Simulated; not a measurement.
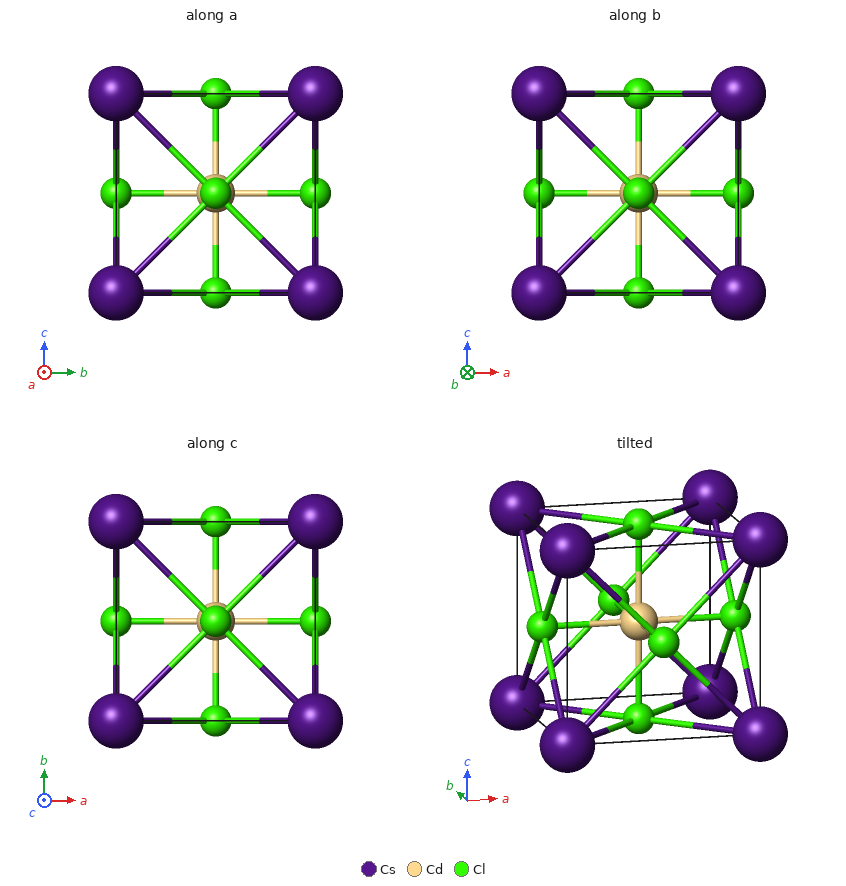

The crystal in a ball-and-stick representation, seen along the a axis, along the b axis, along the c axis and slightly off an axis. The frame is the conventional unit cell; atoms at its boundary are shown with their periodic copies.

Lattice parameters: a = 5.2162 Å, b = 5.2162 Å, c = 5.2162 Å, α = 90.000°, β = 90.000°, γ = 90.000°.

Write down what is shown as a CIF with its space group and independent sites.

```cif
data_structure
_symmetry_space_group_name_H-M 'P m -3 m'
_symmetry_Int_Tables_number 221
_cell_length_a 5.2162
_cell_length_b 5.2162
_cell_length_c 5.2162
_cell_angle_alpha 90.000
_cell_angle_beta 90.000
_cell_angle_gamma 90.000
_cell_volume 141.93
loop_
_atom_site_label
_atom_site_type_symbol
_atom_site_symmetry_multiplicity
_atom_site_Wyckoff_symbol
_atom_site_fract_x
_atom_site_fract_y
_atom_site_fract_z
_atom_site_occupancy
Cs1 Cs 1 a 0.0000 0.0000 0.0000 1
Cd1 Cd 1 b 0.5000 0.5000 0.5000 1
Cl1 Cl 3 c 0.5000 0.5000 0.0000 1
```

Provenance: a structure type filled with these elements by a generator (whether the compound takes this form wasn't checked). Relaxation method: DFT, r2SCAN+rVV10, plane waves, PAW.

Time and hardware: the r2SCAN+rVV10 relaxation behind this (5 atoms in its input) took 27 s of wall time on 2 threads of Intel Xeon Platinum 8259CL (Skylake/Cascade Lake), with a peak memory of 0.9 GiB. The host was shared, so the time is rough. The program was a development build.
